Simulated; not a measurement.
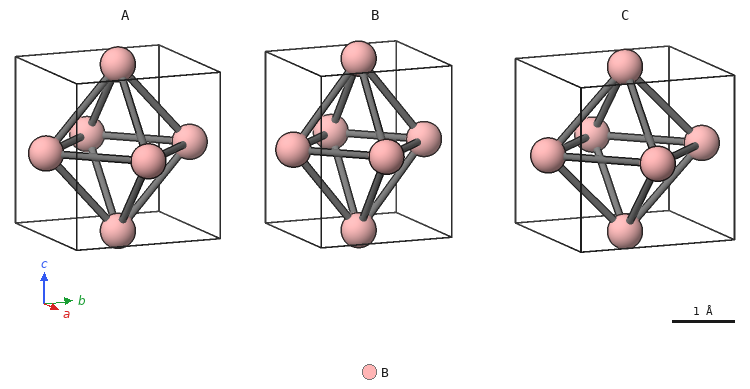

3 geometries from one relaxation of crystalline B (a generated structure, set up in P4/mmm) (coarse preliminary run), in shuffled order. Style: ball-and-stick. Shown: the cell of the calculation, slightly off an axis.

Theory: DFT PBE, scalar-relativistic, plane waves, PAW. Set-up: plane-wave cutoff 420 eV; k-point mesh 8 × 8 × 6; occupations gaussian; smearing width 0.1 eV; no spin polarisation; cell and atoms relaxed; force threshold 0.04 eV/Å; at most 70 steps.

> Order the frames from highest to lowest energy.

B, A, C. They are steps 0, 2, 10, at +857 meV per atom, +145 meV per atom relative to the last. The energy falls by 857 meV per atom in 8 accepted moves (10 points after the start). All forces vanish by symmetry, so only the cell relaxes. Pressure: 123.45 GPa at the start and 0.00 GPa at the end. At 2 points the geometry stayed and the basis and grid were re-selected for the new cell (energy shift of 22.7 meV per atom at most each time). No atom moves by more than 0.005 Å relative to the cell. The volume changes by +32.4 %, with a = b 2.291 → 2.693 Å (+17.5 %), c 2.819 → 2.702 Å (−4.1 %). Some distances before and after: B–B 2.291 → 2.693 Å, B–B 1.620 → 1.904 Å, B–B 1.816 → 1.908 Å. The space group (tolerance 0.01 Å) goes from P4/mmm (No. 123) to Pm-3m (No. 221). Cost: 14 s on 1 thread of Arm Neoverse N1, with other jobs on the host, peak memory 0.26 GiB.

Limits of the set-up: the k-point mesh may be coarse for a cell with partly filled bands.
